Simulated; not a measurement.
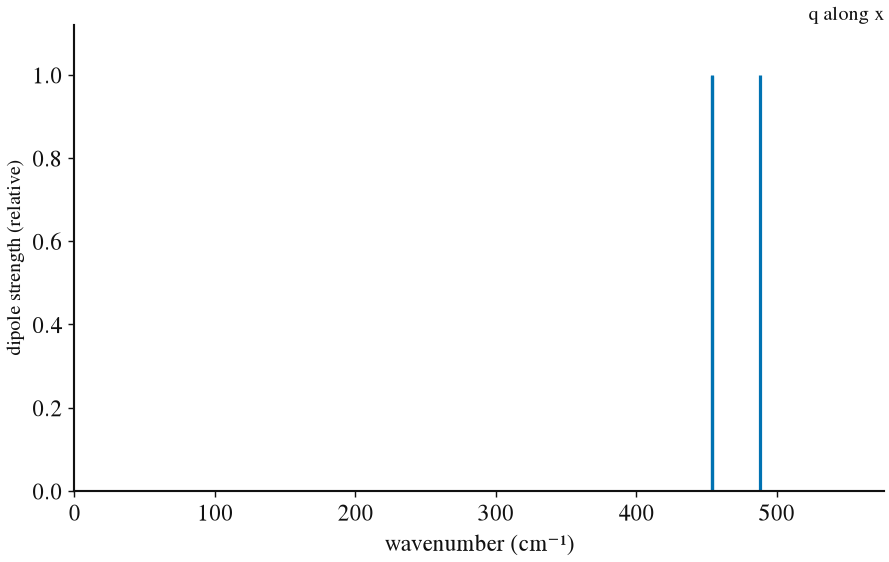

Caption: Polar optical modes, transverse and longitudinal, approaching the zone centre along x for BeTe, space group F-43m (No. 216) (cell built by us, not taken from a database). The spectrum is scaled to its strongest line.

Calculation: optical phonons of an insulator on the approach to the zone centre along x, y and z with the field of polar modes, imaginary frequencies are negative; plane waves with PAW datasets. Level: PBE, no spin polarisation.

wave cutoff 420 eV; k mesh 10×10×10; occupations fixed; pressure 0 GPa.

Structure:
```
Be Te
1.0
    -2.00255    2.00255    2.83195
     2.00255   -2.00255    2.83195
     2.00255    2.00255   -2.83195
Be Te
1 1
Direct
  0.00000 0.00000 0.00000
  0.25000 0.75000 0.50000
```

Input file:
```
crystal:
  lattice:
    - [-2.0025495318, 2.0025495318, 2.8319542232]
    - [2.0025495318, -2.0025495318, 2.8319542232]
    - [2.0025495318, 2.0025495318, -2.8319542232]
  atoms:
    - { symbol: Be, position: [0.0, 0.0, 0.0] }
    - { symbol: Te, position: [0.25, 0.75, 0.5] }
basis:
  ecutwfc: 420
kpoints:
  mp_grid: { grid: [10, 10, 10] }
hamiltonian:
  xc: pbe
scf:
  occupations: { method: fixed }
output:
  eigenvalues: true
phonons:
  method: dfpt
  dielectric: true
  rigid_motions: translations
  eigenvectors: true
```

Run as:
```bash
dft run input.yaml --threads 1 --pin off --max-ram 2560MiB --backend cpu --events-out ev --progress --plain --runs-dir out
```

Cost: the PBE phonon run behind this took 3.3 min of wall time on one thread of Arm Neoverse V1, with a peak memory of 0.87 GiB. The host was shared, and the program was a development build.
